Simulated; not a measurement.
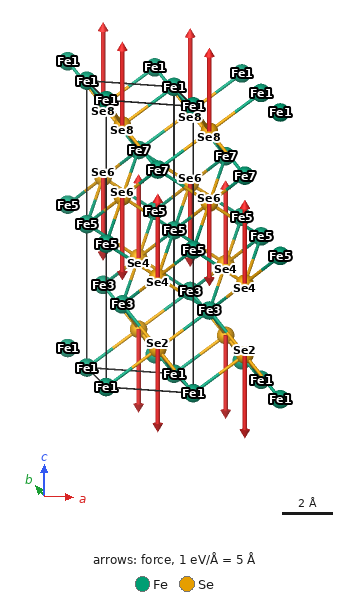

Starting geometry of crystalline FeSe (a generated structure, set up in P6_3/mmc) with the computed forces as red arrows. Style: ball-and-stick. Shown: the cell of the calculation, repeated 2 × 2 × 1 with one cell outlined, slightly off an axis.

Case: stacking ABAC.

All numbers below come from DFT PBE, scalar-relativistic, plane waves, PAW.

The input:
```yaml
crystal:
  lattice:
    - [3.6633973727, 0.0, 0.0]
    - [-1.8316986863, 3.1725951889, 0.0]
    - [0.0, 0.0, 11.7666338403]
  atoms:
    - { symbol: Fe, position: [0.0, 0.0, 0.0], spin: 3.24 }
    - { symbol: Se, position: [0.6666666667, 0.3333333333, 0.125] }
    - { symbol: Fe, position: [0.3333333333, 0.6666666667, 0.25], spin: 3.24 }
    - { symbol: Se, position: [0.6666666667, 0.3333333333, 0.375] }
    - { symbol: Fe, position: [0.0, 0.0, 0.5], spin: 3.24 }
    - { symbol: Se, position: [0.3333333333, 0.6666666667, 0.625] }
    - { symbol: Fe, position: [0.6666666667, 0.3333333333, 0.75], spin: 3.24 }
    - { symbol: Se, position: [0.3333333333, 0.6666666667, 0.875] }
basis:
  ecutwfc: 420
kpoints:
  mp_grid: { grid: [12, 12, 3] }
hamiltonian:
  xc: pbe
scf:
  occupations: { method: gaussian, width: 0.1 }
output:
  forces: true
  stress: true
  eigenvalues: true
  populations: true
magnetization:
  spin_polarized: true
relax:
  adjacent_minimum: "off"
  f_tol: 0.01
  max_steps: 45
  cell: { stress_tol: 0.05 }
```

Launched with:
```bash
dft run input.yaml --threads 2 --pin off --max-ram 4096MiB --backend cpu --events-out ev --progress --plain --runs-dir out
```

### What follows when this structure is relaxed?

It isn't relaxed: the largest force vector, on Se atoms, is 0.69 eV/Å. The atoms end up moving mostly along the starting forces (cosine between the two patterns 1.00). The largest moves relative to the cell, 0.036 Å, are those of Se2, Se4, Se6 and Se8. Se2 goes along −c. Fe stays in place. The drawn cell changes as follows: a = b 3.663 → 3.484 Å (−4.9 %), c 11.767 → 12.911 Å (+9.7 %); the volume changes by −0.7 %. Some distances before and after: Se2–Se4 2.942 → 3.300 Å, Fe3–Se4 2.576 → 2.602 Å, Fe1–Se2 2.576 → 2.556 Å. Bond angles that change, for instance: Se6–Fe7–Se8 69.6° → 78.7°, Se6–Fe7–Se6 90.6° → 84.1°, Fe7–Se8–Fe7 90.6° → 84.1°. The space group stays P6_3/mmc (No. 194). Over 5 accepted moves (7 points after the start) the energy falls by 53.1 meV per atom. The largest force component goes from 0.69 to 0.004 eV/Å. Pressure: 1.40 GPa at the start and −0.03 GPa at the end. The SCF was repeated twice at an unchanged geometry on a basis and grid sized afresh for the cell, which shifted the energy by 0.6 meV per atom at most. The run may lie on a higher electronic state than the lowest, so the end point isn't shown to be the ground-state structure.

Cost: the PBE cell relaxation behind this (8 atoms in its input) took 5.4 min (wall time) on 2 threads of Intel Xeon Platinum 8175M (Skylake/Cascade Lake), with a peak memory of 1 GiB. The host was shared, so the time is rough. The program was a development build.
